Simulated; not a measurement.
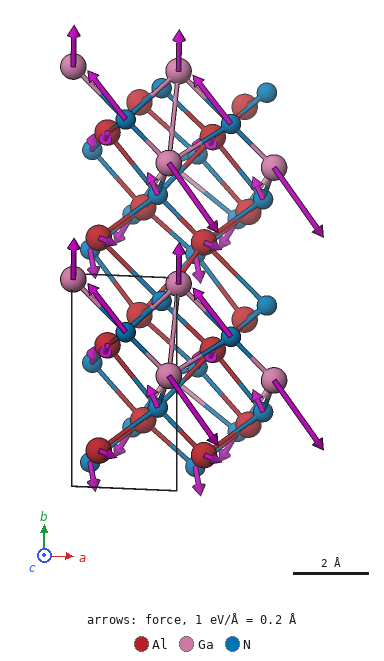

Starting geometry of a crystal of Al2GaN3 (a generated structure, set up in P1) (coarse preliminary run) with the computed forces as purple arrows. A ball-and-stick model of the cell of the calculation, repeated 2 × 2 × 1 with one cell outlined, seen along the c axis.

Computed with DFT PBE, scalar-relativistic, plane waves, PAW. (plane-wave cutoff 420 eV; k-point mesh 6 × 4 × 6; occupations gaussian; smearing width 0.1 eV; no spin polarisation; cell and atoms relaxed; force threshold 0.025 eV/Å; at most 60 steps)

> Is this structure relaxed? If not, where do the atoms go?

It isn't relaxed: the largest force vector, on a Ga atom, is 11.58 eV/Å. The final displacements follow the starting forces only in part (cosine between the two patterns 0.81). The largest moves relative to the cell, 0.32 Å, are those of Ga and N atoms. By element the largest moves are N 0.32 Å, Ga 0.32 Å, Al 0.24 Å. Cell: a 2.938 → 2.927 Å (−0.4 %), b 5.853 → 5.854 Å (0.0 %), c 6.647 → 6.554 Å (−1.4 %), α 103.4° → 102.9°, β 106.4° → 103.0°, γ 88.6° → 90.0°. Volume −0.1 %. Near-neighbour distances that change, for instance: Ga–N 1.643 → 2.069 Å, Ga–N 2.416 → 2.071 Å, Ga–Ga 2.585 → 2.927 Å, Al–N 2.385 → 2.069 Å. Bond angles that change, for instance: N–Ga–N 158.2° → 180.0°, N–Al–N 160.0° → 180.0°, Al–N–Al 161.1° → 180.0°. The space group (tolerance 0.01 Å) goes from P1 (No. 1) to I4/mmm (No. 139). The energy falls by 425 meV per atom in 4 accepted moves (5 points after the start). Largest force component: 9.5 eV/Å at the start, 0.0052 eV/Å at the end. Pressure: 18.58 GPa at the start and 0.00 GPa at the end. At 1 point the geometry stayed and the basis and grid were re-selected for the new cell (energy shift of 0.4 meV per atom at most each time).

The PBE cell relaxation behind this (12 atoms in its input) took 2.5 min of wall time on one thread of Intel Xeon 6975P-C (Granite Rapids), with a peak memory of 0.59 GiB. The command was `dft run input.yaml --threads 1 --pin off --max-ram 2560MiB --backend cpu --events-out ev --progress --plain --runs-dir out`. The host was shared, and the program was a development build.
